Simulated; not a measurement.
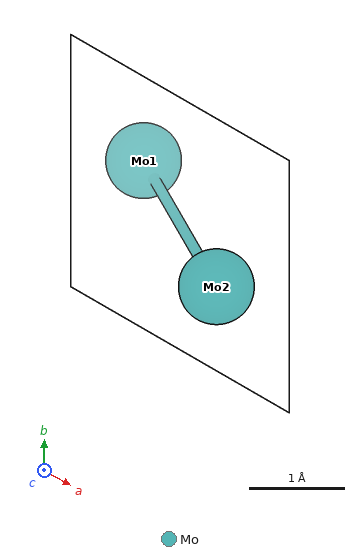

Fig. 1: The structure as given in the input (ball-and-stick view of the cell of the calculation, along the c axis; atoms are numbered from 1 in the order of the input).

# What a change does: single-point calculation on Mo

System: Mo (P6₃/mmc, 2 atoms in the cell).
Method of run 1: DFT, RPBE, plane waves (420 eV) with PAW, scalar-relativistic, no spin polarisation.

Text and figures count atoms from 1; the logs count them from 0 in places.

## Input, run 1
```yaml
crystal:
  lattice:
    - [2.6552509167, 0.0, 0.0]
    - [-1.3276254583, 2.2995147473, 0.0]
    - [0.0, 0.0, 4.712776037]
  atoms:
    - { symbol: Mo, position: [0.3333333333, 0.6666666667, 0.25] }
    - { symbol: Mo, position: [0.6666666667, 0.3333333333, 0.75] }
hamiltonian:
  xc: rpbe
  pseudopotentials:
    kind: paw
    paw:
      Mo: "pseudopotentials/Mo.paw"
basis:
  ecutwfc: 420
  fft_grid_basis: typed
kpoints:
  mp_grid: { grid: [15, 15, 7], shift: [0, 0, 0] }
magnetization:
  spin_polarized: false
scf:
  occupations: { method: fermi_dirac, width: 0.1 }
  lower_state_search: "off"
output:
  stress: true
```

Hardware: 2 threads of Arm Neoverse V1, 24 GiB of memory available, shared host.

## Output, shortened to warnings, some set-up lines, iterations and results (run 1)
```
Basis set: ecut = 420 eV, 561 PW (Γ)
Symmetry: 24 space group operations
k-points: 108 of 1575
Initial density: superposition of atomic densities (neutral atoms: chi_scale 0, normalization atom), corrected by the library's trained network
[...]
SCF iter   1: F=—  HF=-9924.821110 eV  |F-HF|=—  |Δ(HF+E_count)|=         —  Δρ=7.58e-3  dr2=1.24e-2  ethr=1.77e-3  ⟨swp⟩=5.1  Hψ=8681  notcnv=0
SCF iter   2: F=—  HF=-9924.819082 eV  |F-HF|=—  |Δ(HF+E_count)|=   2.03e-3  Δρ=4.63e-3  dr2=4.76e-3  ethr=4.43e-5  ⟨swp⟩=1.1  Hψ=2841  notcnv=0
SCF iter   3: F=—  HF=-9924.818134 eV  |F-HF|=—  |Δ(HF+E_count)|=   9.48e-4  Δρ=3.25e-4  dr2=1.32e-5  ethr=1.70e-5  ⟨swp⟩=2.1  Hψ=2704  notcnv=0
SCF iter   4: F=—  HF=-9924.818142 eV  |F-HF|=—  |Δ(HF+E_count)|=   7.97e-6  Δρ=1.13e-4  dr2=2.87e-6  ethr=4.73e-8  ⟨swp⟩=2.0  Hψ=3456  notcnv=0
SCF iter   5: F=-9924.818141 eV  HF=-9924.818141 eV  |F-HF|=3.11e-8  |Δ(HF+E_count)|=   1.24e-6  Δρ=1.85e-5  dr2=1.88e-8  ethr=1.02e-8  ⟨swp⟩=2.0  Hψ=3312  notcnv=0
SCF iter   6: F=-9924.818141 eV  HF=-9924.818141 eV  |F-HF|=4.58e-10  |Δ(HF+E_count)|=   3.31e-8  Δρ=3.73e-6  dr2=2.13e-9  ethr=6.73e-11  ⟨swp⟩=1.8  Hψ=6108  notcnv=0
SCF 1 converged in 6 iterations: F = -9924.818141 eV  dr2 = 2.13e-9
SCF converged after 6 iterations
Free energy (F): -9924.818141 eV
Harris-Foulkes:  -9924.818141 eV  (|F-HF|=4.58e-10)
Internal energy: -9924.742396 eV  (E = F + TS)
E sigma→0 (E₀):  -9924.780269 eV
Entropy (-TS):   -0.075744 eV (-37.872 meV/atom)
Fermi energy:    22.984790 eV
--- Per-component energies (eV) ---
  E_band       = -47.996981
  E_kinetic    = 892.377444
  E_local      = -1458.678602  (includes V_loc(G=0)·N_el)
  E_nonlocal   = 286.429201
  E_hartree    = 491.130122
  E_xc         = -370.301400
  E_vxc        = -462.020105  (∫ρ·V_xc dr)
  E_paw        = -6417.523890  (= ΣΔE_a)
  E_vpaw       = -288.366950  (= ΣTr[D̂ρ^β])
  E_aug_tail   = 0.000097  (compensation charges beyond the density's cutoff)
  E_ewald      = -3347.993204
  E_core_change = -0.182165  (= ΣΔE_core)
  E_smearing   = -0.075744  (= −TS)
  E_closure    = 0.000000  (closes the sum)
  Σ components = -9924.818141   (vs F -9924.818141, Δ=0.00e0)
--- Stress (GPa, compression-positive) ---
       40.085696      -0.000000       0.000000
        0.000000      40.085696      -0.000000
        0.000000      -0.000000      33.479773
  P = ⅓ Tr σ = 37.8837 GPa (378.837 kbar)
```

The input of run 2 differs as follows (lines with − go, lines with + come):
```diff
-    - [2.6552509167, 0.0, 0.0]
-    - [-1.3276254583, 2.2995147473, 0.0]
-    - [0.0, 0.0, 4.712776037]
+    - [2.807301923, 0.0, 0.0]
+    - [-1.4036509615, 2.4311947814, 0.0]
+    - [0.0, 0.0, 4.982649718]
```

Predict how the results change.

With the same functional and potentials, run 2 lies 190.9 meV per atom lower. The pressure goes from 37.88 to −8.24 GPa. The volume per atom goes from 14.39 to 17.00 Å³. The number of SCF iterations is the same. The plane waves at Γ go from 561 to 677.

## Output, shortened to warnings, some set-up lines, iterations and results (run 2)
```
Basis set: ecut = 420 eV, 677 PW (Γ)
Symmetry: 24 space group operations
k-points: 108 of 1575
Initial density: superposition of atomic densities (neutral atoms: chi_scale 0, normalization atom), corrected by the library's trained network
[...]
SCF iter   1: F=—  HF=-9925.202075 eV  |F-HF|=—  |Δ(HF+E_count)|=         —  Δρ=5.77e-3  dr2=1.01e-2  ethr=1.77e-3  ⟨swp⟩=5.1  Hψ=8772  notcnv=0
SCF iter   2: F=—  HF=-9925.200493 eV  |F-HF|=—  |Δ(HF+E_count)|=   1.58e-3  Δρ=3.38e-3  dr2=3.45e-3  ethr=3.62e-5  ⟨swp⟩=1.3  Hψ=2926  notcnv=0
SCF iter   3: F=—  HF=-9925.199906 eV  |F-HF|=—  |Δ(HF+E_count)|=   5.87e-4  Δρ=5.28e-4  dr2=7.52e-5  ethr=1.23e-5  ⟨swp⟩=2.0  Hψ=2601  notcnv=0
SCF iter   4: F=—  HF=-9925.199891 eV  |F-HF|=—  |Δ(HF+E_count)|=   1.45e-5  Δρ=1.11e-4  dr2=2.54e-6  ethr=2.69e-7  ⟨swp⟩=2.6  Hψ=3515  notcnv=0
SCF iter   5: F=—  HF=-9925.199891 eV  |F-HF|=—  |Δ(HF+E_count)|=   1.04e-7  Δρ=2.91e-5  dr2=2.07e-7  ethr=9.08e-9  ⟨swp⟩=2.4  Hψ=3329  notcnv=0
SCF iter   6: F=-9925.199891 eV  HF=-9925.199891 eV  |F-HF|=4.98e-10  |Δ(HF+E_count)|=   1.93e-8  Δρ=3.43e-6  dr2=3.06e-9  ethr=3.57e-10  ⟨swp⟩=4.0  Hψ=6627  notcnv=0
SCF 1 converged in 6 iterations: F = -9925.199891 eV  dr2 = 3.06e-9
SCF converged after 6 iterations
Free energy (F): -9925.199891 eV
Harris-Foulkes:  -9925.199891 eV  (|F-HF|=4.98e-10)
Internal energy: -9925.109586 eV  (E = F + TS)
E sigma→0 (E₀):  -9925.154739 eV
Entropy (-TS):   -0.090305 eV (-45.153 meV/atom)
Fermi energy:    18.917831 eV
--- Per-component energies (eV) ---
  E_band       = -157.992046
  E_kinetic    = 877.191203
  E_local      = -1698.439389  (includes V_loc(G=0)·N_el)
  E_nonlocal   = 283.965561
  E_hartree    = 560.229950
  E_xc         = -365.360241
  E_vxc        = -455.208862  (∫ρ·V_xc dr)
  E_paw        = -6415.857691  (= ΣΔE_a)
  E_vpaw       = -285.962138  (= ΣTr[D̂ρ^β])
  E_aug_tail   = 0.000092  (compensation charges beyond the density's cutoff)
  E_ewald      = -3166.656906
  E_core_change = -0.182165  (= ΣΔE_core)
  E_smearing   = -0.090305  (= −TS)
  E_closure    = 0.000000  (closes the sum)
  Σ components = -9925.199891   (vs F -9925.199891, Δ=0.00e0)
--- Stress (GPa, compression-positive) ---
       -8.759315       0.000000       0.000000
        0.000000      -8.759315       0.000000
        0.000000       0.000000      -7.198782
  P = ⅓ Tr σ = -8.2391 GPa (-82.391 kbar)
```

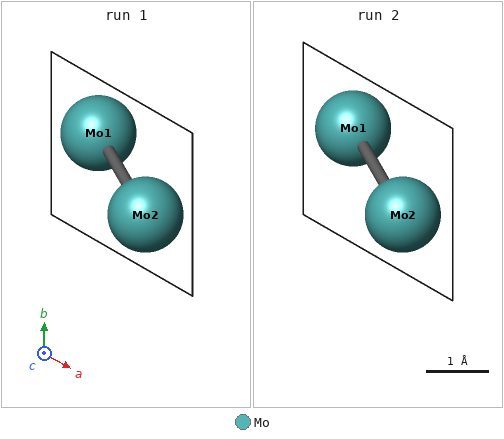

Fig. 2: The two input geometries at one scale (ball-and-stick view of the cell of the calculation, along the c axis). No atom moves by more than 0.005 Å relative to the cell. The volume changes by +18.2 %, with a = b 2.655 → 2.807 Å (+5.7 %), c 4.713 → 4.983 Å (+5.7 %). Among the contacts that change: Mo1–Mo2 2.811 → 2.972 Å, Mo1–Mo1 2.655 → 2.807 Å.

## The two runs side by side

| quantity | run 1 | run 2 |
| --- | --- | --- |
| outcome | converged | converged |
| free energy per atom (eV) | −4962.4091 | −4962.5999 |
| energy per atom, smearing taken to zero (eV) | −4962.3901 | −4962.5774 |
| pressure (GPa) | 37.88 | −8.24 |
| volume per atom (Å³) | 14.39 | 17.00 |
| SCF iterations | 6 | 6 |
| irreducible k-points | 108 | 108 |
| plane waves at Γ | 561 | 677 |
| wall time (shared host) | 1.4 s | 1.7 s |

For run 1: The cell is under a pressure of 38 GPa at this level, so it is not at its volume of zero pressure. For run 2: The cell is under a tension of 8.2 GPa at this level, so it is not at its volume of zero pressure.
